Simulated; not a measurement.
System: SnO₂.

How it was computed, with an electronic-structure code: relaxed lattice of one prototype by several density functionals, zero stress, symmetry kept, spin-unpolarised plane waves.

- prototype: rutile host
- atoms in cell: 6
- periodic directions: 3

Predict the volume per atom by functional. The cases: r2SCAN; PBEsol; PBE.

r2SCAN gives 12.087 Å³, PBEsol 12.176 Å³ and PBE 12.576 Å³.

| functional | volume per atom (Å³) | lattice constant a (Å) | lattice constant c (Å) |
| --- | --- | --- | --- |
| r2SCAN | 12.087 | 4.761 | 3.200 |
| PBEsol | 12.176 | 4.769 | 3.212 |
| PBE | 12.576 | 4.827 | 3.238 |

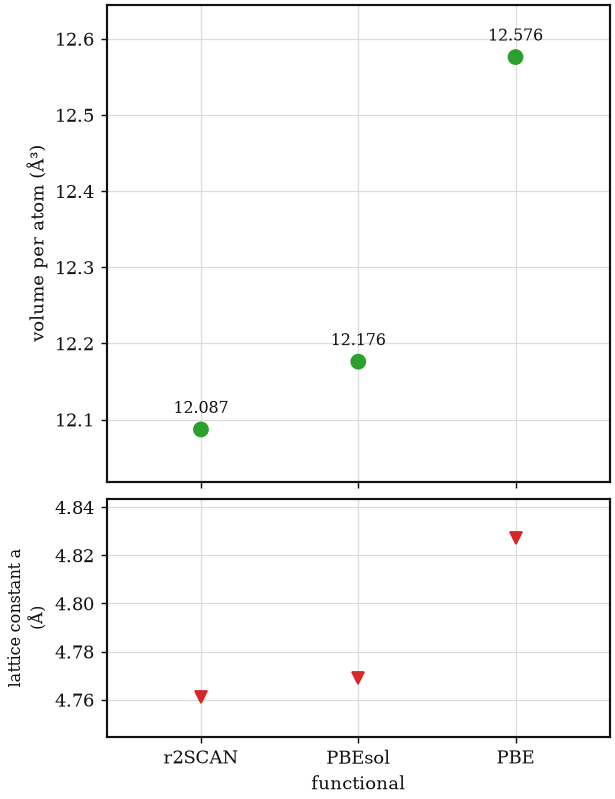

Time and hardware: 3 timed runs behind this (inputs of 6 atoms) needed 14 to 23 s of wall time each, on 2 threads of AMD EPYC 7R13 (Zen 3). The machines were shared with other jobs. The program was a development build.
